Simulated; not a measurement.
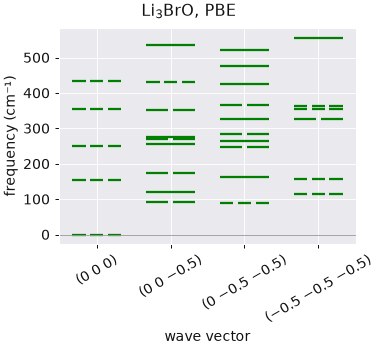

**Figure.** Phonon frequencies at several wave vectors (in fractions of the reciprocal vectors of the given cell) for Li₃BrO, space group Pm-3m (No. 221) (cell built by us, not taken from a database). Imaginary frequencies are drawn as negative.

No frequency is imaginary, so the structure is stable to these displacements at the wave vectors computed. The highest mode among the wave vectors computed lies at 556.4 cm⁻¹, at (−0.5 −0.5 −0.5) (at the zone centre itself the field of polar modes is left out).

Calculation: harmonic phonon frequencies at the irreducible points of a q mesh with atoms at rest in the given cell, q in fractions of the reciprocal cell vectors, no long-range term at q = 0, imaginary frequencies are negative, the first points where there are many; plane waves with PAW datasets. Level: PBE, no spin polarisation.

- wave cutoff: 420 eV
- k mesh: 6×6×6
- occupations: fixed
- pressure: 0 GPa
- phonon method: linear response
- q mesh: 2×2×2

Structure:
```
CELL_PARAMETERS angstrom
3.98712 0.00000 0.00000
0.00000 3.98712 0.00000
0.00000 0.00000 3.98712
ATOMIC_POSITIONS crystal
Li 0.00000 0.00000 0.50000
Li 0.50000 0.00000 0.00000
Li 0.00000 0.50000 0.00000
Br 0.50000 0.50000 0.50000
O 0.00000 0.00000 0.00000
```

Input of the run:
```
crystal:
  lattice:
    - [3.987118033, 0.0, 0.0]
    - [0.0, 3.987118033, 0.0]
    - [0.0, 0.0, 3.987118033]
  atoms:
    - { symbol: Li, position: [0.0, 0.0, 0.5] }
    - { symbol: Li, position: [0.5, 0.0, 0.0] }
    - { symbol: Li, position: [0.0, 0.5, 0.0] }
    - { symbol: Br, position: [0.5, 0.5, 0.5] }
    - { symbol: O, position: [0.0, 0.0, 0.0] }
basis:
  ecutwfc: 420
kpoints:
  mp_grid: { grid: [6, 6, 6] }
hamiltonian:
  xc: pbe
scf:
  occupations: { method: fixed }
output:
  eigenvalues: true
phonons:
  method: dfpt
  dielectric: true
  rigid_motions: translations
  eigenvectors: true
  qmesh: [2, 2, 2]
  temperatures: { t_max: 1000, t_step: 100 }
  qpath:
    path:
      - [[0.0, 0.0, 0.0], [0.0, 0.5, 0.0], [0.5, 0.5, 0.0], [0.0, 0.0, 0.0], [0.5, 0.5, 0.5], [0.0, 0.5, 0.0]]
      - [[0.5, 0.5, 0.5], [0.5, 0.5, 0.0]]
    npoints: 8
```

Launched with:
```bash
dft run input.yaml --threads 1 --pin off --max-ram 2048MiB --backend cpu --events-out ev --progress --plain --runs-dir out
```

Cost: the PBE phonon run behind this took 3.2 min (wall time) on one thread of Arm Neoverse V2, with a peak memory of 0.71 GiB. The host was shared with other jobs. The program was a development build.
